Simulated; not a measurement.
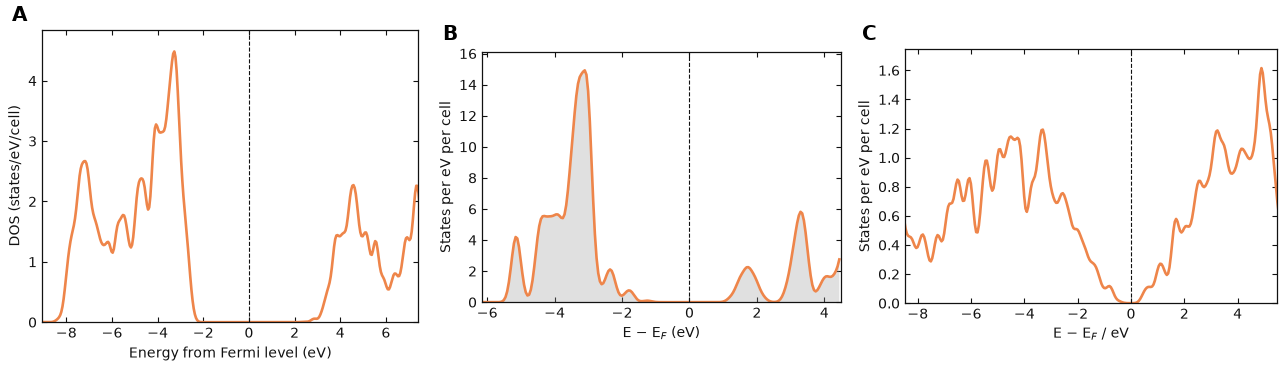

Three computed total densities of states (energies from the Fermi level, put mid-gap where there is a gap; curves built from the levels of the k mesh are broadened by Gaussians of 0.3 to 0.4 eV).

### Match each plot to its system.
1. BP, space group R3m (No. 160), 2 atoms in the cell, zincblende type, epitaxial (111) strain −3.0%; PBE, the program
2. AlN, space group P6_3mc, 4 atoms in the cell, wurtzite type, uniaxial (z) strain +1.0%; r2SCAN, the program
3. CsPbBr3, space group Pm-3m, 5 atoms in the cell, cubic perovskite type, hydrostatic strain +2.0%; HSE06, the program

A is 2 (AlN: gap 4.8 eV, 4 atoms in the cell); B is 3 (CsPbBr3: gap 2.5 eV, 5 atoms in the cell); C is 1 (BP: gap 1.0 eV, 2 atoms in the cell).

Run times: 3 timed runs behind this (inputs of 2 to 5 atoms) needed 1.5 to 54 s of wall time each, on 2 threads of AMD EPYC 7R13 (Zen 3), plus one NVIDIA H100 GPU for one of the runs. The hosts were shared with other jobs. The program was a development build.
